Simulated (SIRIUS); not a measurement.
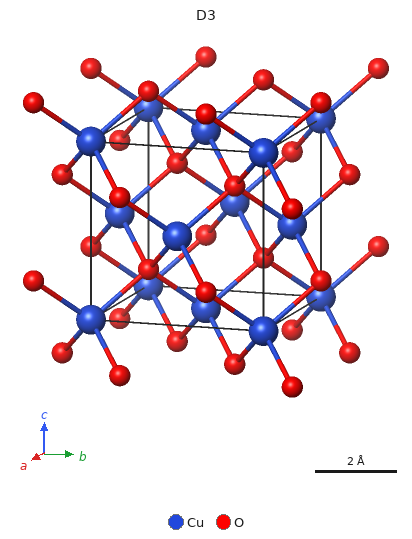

A crystal of CuO (a generated structure, set up in F-43m), relaxed (cell and atoms) with several dispersion corrections. The picture shows the result with D3. A ball-and-stick model of the conventional cell (4 times the calculation's cell), seen slightly off an axis. Lengths and directions refer to the drawn axes.

Computed with SIRIUS 7.10.0: RPBE, dojo-sr-pbe-0.4.1-standard. Set-up: plane-wave cutoff 1254 eV; k-point mesh 5 × 5 × 5; occupations fermi-dirac; smearing width 0.05 eV; optimiser BFGS; no spin polarisation.

| dispersion correction | volume (Å³/atom) | a (Å) |
| --- | --- | --- |
| D3 | 11.697 | 4.540 |
| D4 | 11.288 | 4.486 |
| D3(BJ) | 10.528 | 4.383 |
| none | ? | ? |

One row is withheld. What does the calculation give there?

With none the volume is the largest of the series, above D3 (11.697). The calculation gives 11.991 Å³/atom (a = 4.578 Å). In order of volume: D3(BJ) < D4 < D3 < none; the spread is 13.9 %.

Limits of the set-up: an element that often carries a moment was run without spin polarisation.

Wall time of the runs with 2 atoms in the input: RPBE+D3 cell relaxation, 64 s; RPBE cell relaxation, 64 s; RPBE+D3(BJ) cell relaxation, 75 s; RPBE+D4 cell relaxation, 2 min. They ran on one thread of Arm Neoverse V1. This isn't a like-for-like benchmark. The hosts were shared with other jobs, which can slow a run.
